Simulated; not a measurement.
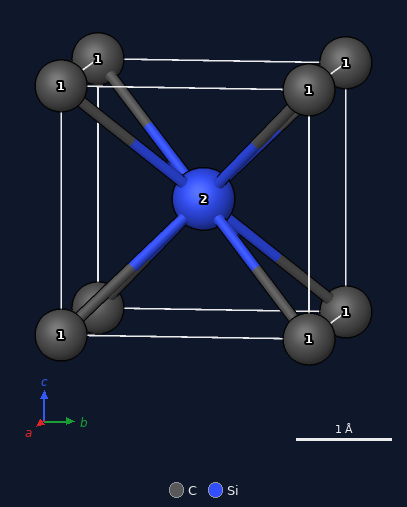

Fig. 1: The structure as given in the input (ball-and-stick view of the cell of the calculation, seen at an oblique angle; atoms are numbered from 1 in the order of the input).

Phonon calculation, with input and output: SiC

The run: phonon calculation of SiC (2 atoms in the cell). Method and program: DFT PBE, scalar-relativistic, plane waves, PAW, no spin polarisation.

It belongs to a series of runs on one base structure; here: response run with phoccferm0.05. Figures and captions count atoms from 1; the log counts them from 0 in places.

**The input**
```yaml
crystal:
  lattice:
    - [2.6382, 0.0, 0.0]
    - [0.0, 2.6382, 0.0]
    - [0.0, 0.0, 2.6382]
  atoms:
    - { symbol: C, position: [0.0, 0.0, 0.0] }
    - { symbol: Si, position: [0.5, 0.5, 0.5] }
basis:
  ecutwfc: 420
kpoints:
  mp_grid: { grid: [16, 16, 16] }
hamiltonian:
  xc: pbe
scf:
  occupations: { method: fermi_dirac, width: 0.05 }
output:
  eigenvalues: true
phonons:
  method: dfpt
```

Run on 1 thread of an Arm (aarch64) CPU, shared host.

Launch command:
```bash
dft run input.yaml --threads 1 --pin off --max-ram 1228MiB --backend cpu --events-out ev --progress --plain --runs-dir out
```

**Log**
```
Engine: dft, aarch64-unknown-linux-gnu
Pseudopotentials: kind: paw
Pseudopotential: C, paw, valence charge 4, recommended cutoff 420 eV (normal), C.paw
Pseudopotential: Si, paw, valence charge 4, recommended cutoff 420 eV (normal), Si.paw
Functional definition: PBE
  parameter kappa = 0.804
  parameter beta = 0.06672455060314922
  exchange = pbe_x(kappa = kappa, mu = beta*pi^2/3)
  correlation = pbe_c(beta = beta)
Crystal: 2 atoms, lattice volume = 18.362 Å³
Basis set: ecut = 420 eV, 365 PW (Γ), exchange–correlation on 36×36×36 points (8 copies of the dense FFT grid, shifted against one another)
Bands: 8, of which v1, the nominal top of the filled ones, is band 4 counted from 1 (3 counted from 0)
Symmetry: 48 space group operations
k-points: 405 of 4096 (irreducible under 8 space group operations, time reversal used)
Non-local potential: C, projectors of the file, l = 0: 2, l = 1: 2, l = 2: 1
Non-local potential: Si, projectors of the file, l = 0: 2, l = 1: 2, l = 2: 2
PAW form: soft (Blöchl's): semilocal exchange-correlation on the pseudo side does not see the compensation charge
PAW one-centre angular grid: C, 110 points (default); XC on 64 Gauss nodes
PAW one-centre angular grid: Si, 110 points (default); XC on 64 Gauss nodes
Initial density: superposition of atomic densities (neutral atoms: chi_scale 0, normalization atom), corrected by the library's trained network
Initial wavefunctions: pseudopotential atomic-orbital guess
Functional: x = pbe(κ = 0.804, μ = 0.2195149727645171), c = pbe(β = 0.06672455060314922)
SCF iter   1: F=—  HF=-883.025864 eV  |F-HF|=—  |Δ(HF+E_count)|=         —  Δρ=1.45e-2  dr2=5.18e-2  ethr=1.77e-3  ⟨swp⟩=5.1  Hψ=24182  notcnv=0
preconditioner: auto → none  [metal: Δε(μ)=0.003 eV  Ē_g=12.383 eV  σ=0.050 eV  W_gap=0.01  n_scr=0 (ndim 8)  ℏωp=24.5 eV  f_vac=0.000  D(μ)=0.92/eV (n_scr^D=6)]
SCF iter   2: F=—  HF=-883.014263 eV  |F-HF|=—  |Δ(HF+E_count)|=   1.16e-2  Δρ=5.79e-3  dr2=8.03e-3  ethr=6.48e-4  ⟨swp⟩=1.5  Hψ=6772  notcnv=0
SCF iter   3: F=—  HF=-883.012341 eV  |F-HF|=—  |Δ(HF+E_count)|=   1.92e-3  Δρ=5.00e-4  dr2=1.46e-5  ethr=1.00e-4  ⟨swp⟩=2.7  Hψ=5398  notcnv=0
SCF iter   4: F=—  HF=-883.012357 eV  |F-HF|=—  |Δ(HF+E_count)|=   1.58e-5  Δρ=1.51e-5  dr2=1.39e-8  ethr=1.83e-7  ⟨swp⟩=2.5  Hψ=4944  notcnv=0
SCF iter   5: F=—  HF=-883.012357 eV  |F-HF|=—  |Δ(HF+E_count)|=   7.84e-7  Δρ=2.74e-6  dr2=3.50e-10  ethr=1.74e-10  ⟨swp⟩=2.3  Hψ=4588  notcnv=0
SCF iter   6: F=-883.012357 eV  HF=-883.012357 eV  |F-HF|=2.73e-12  |Δ(HF+E_count)|=  3.84e-10  Δρ=2.73e-7  dr2=3.95e-12  ethr=1.00e-12  ⟨swp⟩=5.1  Hψ=11773  notcnv=0
SCF 1 converged in 6 iterations: F = -883.012357 eV  dr2 = 3.95e-12
  greatest PAW one-centre occupation: 0.704 electrons in one spin orbital (limit 2), on the C atom at site 0 (counted from 0), in its partial waves of l = 0
```

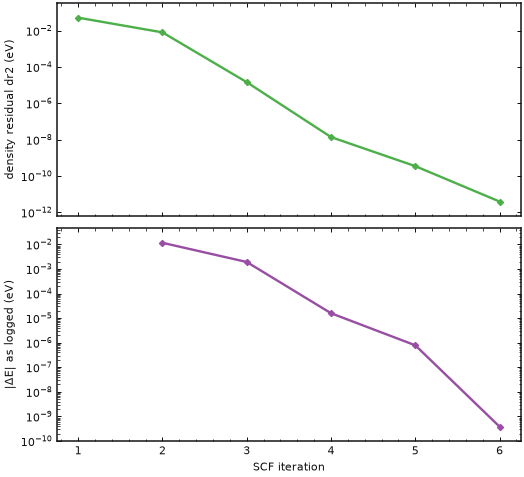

Fig. 2: Convergence of the self-consistent field: density residual dr2 and size of the energy change against the SCF iteration. The residual falls at every step.

```
DFPT response loops at Γ: preconditioner auto → Kerker (q_TF=auto, 2.375 Å⁻¹) (partly filled bands, converged f_vac=0.000); β = 1.00, the filter's whole step (`scf.mixing.beta` (0.50) is not read by the response loops under this deck's `scf.mixing.preconditioner`; to damp them name `kerker` or `kerker_dos`, under which they read `scf.mixing.beta`, and type it under 1.00, their step now; both keys bind the ground state too); Broyden in place of MSR1
SCF converged after 6 iterations
Free energy (F): -883.012357 eV
Harris-Foulkes:  -883.012357 eV  (|F-HF|=2.73e-12)
Internal energy: -883.004883 eV  (E = F + TS)
E sigma→0 (E₀):  -883.008620 eV
Entropy (-TS):   -0.007474 eV (-3.737 meV/atom)
Fermi energy:    12.794499 eV
--- Per-component energies (eV) ---
  E_band       = 48.818398
  E_kinetic    = 128.211165
  E_local      = -45.125697  (includes V_loc(G=0)·N_el)
  E_nonlocal   = 51.869160
  E_hartree    = 14.467318
  E_xc         = -104.384716
  E_vxc        = -107.947630  (∫ρ·V_xc dr)
  E_paw        = -610.227423  (= ΣΔE_a)
  E_vpaw       = -7.123245  (= ΣTr[D̂ρ^β])
  E_aug_tail   = 0.000009  (compensation charges beyond the density's cutoff)
  E_ewald      = -317.814701
  E_smearing   = -0.007474  (= −TS)
  E_closure    = 0.000000  (closes the sum)
  Σ components = -883.012357   (vs F -883.012357, Δ=0.00e0)
--- Band table (eV; the first three rows and the last of 405) ---
  k-point 0: bands = ["-4.7762", "11.6677", "11.6677", "11.6677", "14.3209", "17.7415", "17.7415", "25.5610"]
  k-point 1: bands = ["-4.7007", "10.8697", "11.7225", "11.7225", "14.6523", "17.8171", "18.2771", "25.3672"]
  k-point 2: bands = ["-4.4746", "9.3086", "11.8841", "11.8841", "15.0944", "18.0426", "19.5162", "24.8128"]
  k-point 404: bands = ["5.7596", "8.3838", "8.3838", "8.3838", "11.2378", "11.2378", "11.2378", "13.5204"]
--- Phonons (Γ-DFPT): 2 representative perturbations + reference, on 405 of 4096 k-points (Σ response iterations 6) ---
  k mesh reduced under 8 symmetry operations, with k and −k counted as one. Each operation leaves every solved perturbation unchanged. A smaller set is not used because it would not reduce the number of displacements times k-points to solve
  ASR residual: 9.705e-5 → 0.000e0 eV/Å²; symmetrization residual: 2.057e-7 eV/Å²
  ASR residual per site (eV/Å²): 9.71e-5 2.11e-5
  Γ frequencies (cm⁻¹): -354.62 -354.62 -354.62 0.00 0.00 0.00
  non-analytic LO–TO correction: not included (Born effective charges unavailable; polar crystals: no LO–TO splitting at Γ)
```

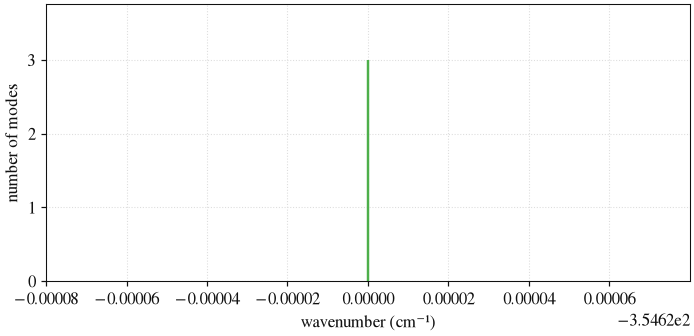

Fig. 3: Optical phonons at the zone centre (no LO–TO term); neighbouring modes closer than 3 cm⁻¹ are counted in one stick, and imaginary ones are drawn at negative wavenumbers. 3 modes from 355i to 355i cm⁻¹, 3 imaginary beyond 8i (355i, 355i, 355i cm⁻¹): the structure is unstable at the zone centre.

**Results in brief**

```tsv
quantity	value
outcome	converged
space group (tolerance 0.01 Å)	Pm-3m (221)
electrons treated	8
free energy	−883.0124 eV
Fermi energy	12.794 eV
gap on the k-point mesh	none (metallic)
wall time	21 s
peak memory	0.45 GiB
```

Results are sensitive to the k-point mesh.
